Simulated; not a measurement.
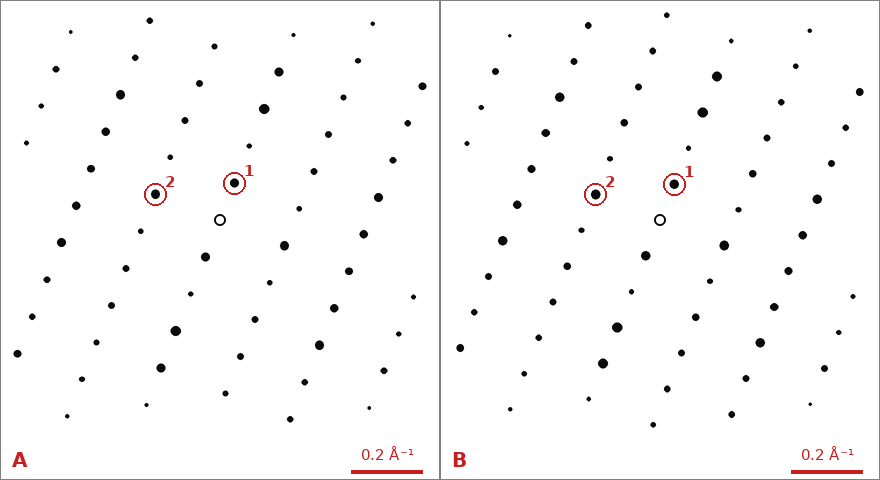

Kinematic electron diffraction patterns (120 kV, B = 0.5 Å², same scale) along [110] of the run's own cell, for the start and the end of one relaxation of Cd3I2 with DFT PBE, scalar-relativistic, plane waves, PAW. k mesh 6×6×4. The start is a generated model structure, and the relaxation ends in the nearest stationary point of its symmetry, not necessarily the ground state. Spot 1 is 0 0 -1 and spot 2 is -1 1 0 in both.

Start structure:

```
Cd I
1.0
     5.88590    0.00000    0.00000
    -2.94295    5.09734    0.00000
     0.00000    0.00000    9.14941
Cd I
3 2
Direct
  0.16128 0.32257 0.00000
  0.16128 0.83872 0.00000
  0.67743 0.83872 0.00000
  0.33333 0.66667 0.28038
  0.33333 0.66667 0.71962
```

**Which pattern belongs to the start structure, and which to the relaxed one?**

B is the start: its cell gives d(1) = 9.149 Å, d(2) = 5.097 Å and an angle of 90.0°. A is the relaxed structure, with d(1) = 8.863 Å (-3.1 %), d(2) = 5.085 Å (-0.2 %) and 90.0°.

**Name reflections whose intensity changes strongly on relaxation.**

1 -1 4 goes from 16 to 8.3 % of the strongest spot.

**Summarise the relaxation behind the change.**

The volume changed by -3.6 % to 52.92 Å³ an atom; with the mean shift removed, the atoms moved by up to 0.10 Å relative to the cell; the space group stayed P-6m2 (No. 187); the free energy fell by 2.6 meV an atom. Relaxed cell: a = 5.872 Å, b = 5.872 Å, c = 8.863 Å, α = 90.00°, β = 90.00°, γ = 120.00°.

The PBE cell relaxation behind this (5 atoms in its input) took 82 s of wall time on one thread of Intel Xeon 6975P-C (Granite Rapids), with a peak memory of 0.63 GiB. Launch command: `dft run input.yaml --threads 1 --pin off --max-ram 2560MiB --backend cpu --events-out ev --progress --plain --runs-dir out`. The host was shared with other jobs. The program was a development build.
